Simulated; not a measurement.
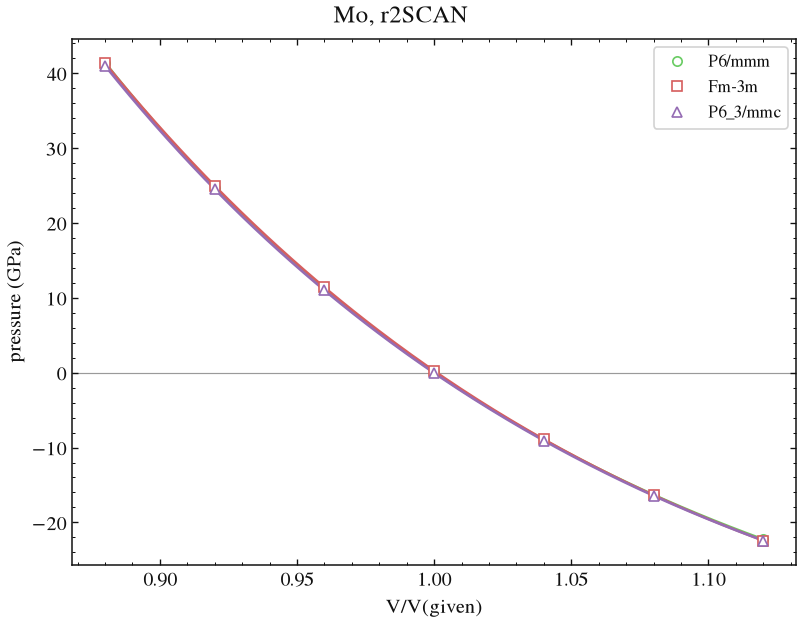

The figure shows the pressure against V/V(given), with one curve for each structure, for Mo.

Computed with an electronic-structure code: plane-wave DFT, scalar-relativistic PAW made under PBE with cores redone for the functional, no dispersion; the given relaxed cell is scaled uniformly, energy at zero smearing counts from the unscaled cell, pressure at the given Fermi-Dirac smearing is positive in compression. Level: r2SCAN, no spin polarisation.

wave cutoff 500 eV; smearing width 0.1 eV.

Settings that differ: P6/mmm: k mesh 9×9×14; Fm-3m: k mesh 15×15×15; P6_3/mmc: k mesh 15×15×7; V(given) differs: P6/mmm 15.94 Å³/atom, Fm-3m 15.86 Å³/atom, P6_3/mmc 15.97 Å³/atom.

Question: For P6/mmm: how does the pressure vary with V/V(given)?

Answer: It falls from 41.40 GPa at V/V(given) 0.88 to −22.26 GPa at 1.12, and changes sign near 1.00.

Question: For Fm-3m: read off the course of the pressure.

Answer: It falls from 41.33 GPa at V/V(given) 0.88 to −22.42 GPa at 1.12, and changes sign near 1.00.

Question: For P6_3/mmc: read off the course of the pressure.

Answer: It falls from 40.98 GPa at V/V(given) 0.88 to −22.43 GPa at 1.12, and changes sign near 1.00.

Timing: 21 timed runs behind this (r2SCAN equation of state) took 4.9 to 26 s of wall time each (median 9.2 s), on one thread of Intel Xeon Platinum 8259CL (Skylake/Cascade Lake). Launch command: `dft run input.yaml --threads 1 --pin off --max-ram 3584MiB --backend cpu --events-out ev --progress --plain --runs-dir out`. The hosts were shared, and the program was a development build.
